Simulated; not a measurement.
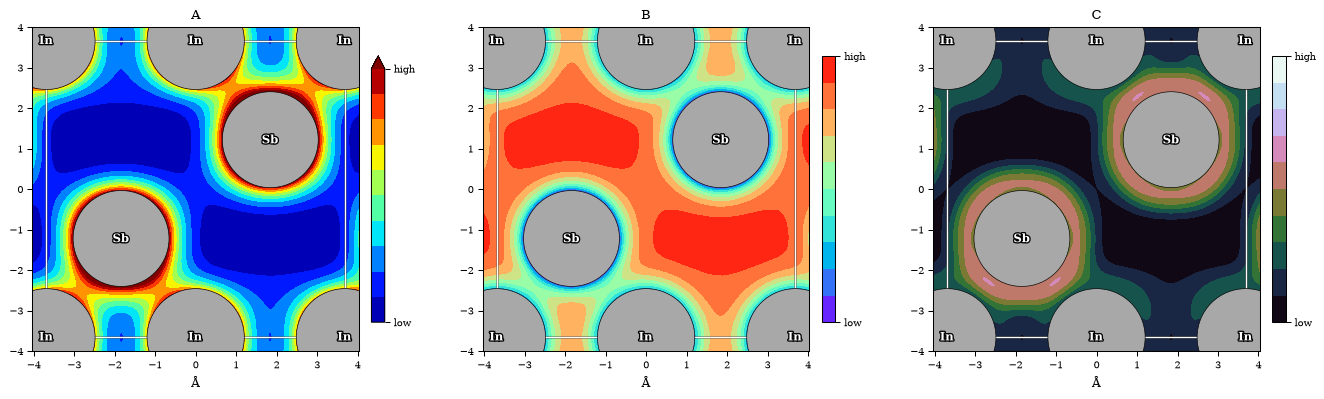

InSb: 3 fields on the (110) plane of the conventional cell, with unlabelled colour scales. Grey discs cover the atomic cores.

Space group P6₃/mmc; started from the NiAs prototype, which need not be the ambient phase.

These are results of DFT, r2SCAN, plane waves, PAW, not measurements.

### Match the panels to the quantities (electron localisation function, electrostatic potential energy of an electron and valence pseudo-density).

Panel A: valence pseudo-density. Panel B: electrostatic potential energy of an electron (low next to the atoms, rising into the space between them). Panel C: electron localisation function. From the grid: In–Sb (3.06 Å): ρ is about 0.24 e/Å³ halfway; the ELF is about 0.55 at the midpoint.

Cost: the r2SCAN relaxation behind this (4 atoms in its input) needed 9.6 s of wall time on 2 threads of AMD EPYC 9R45 (Zen 5). The host was shared with other jobs. The program was a development build.
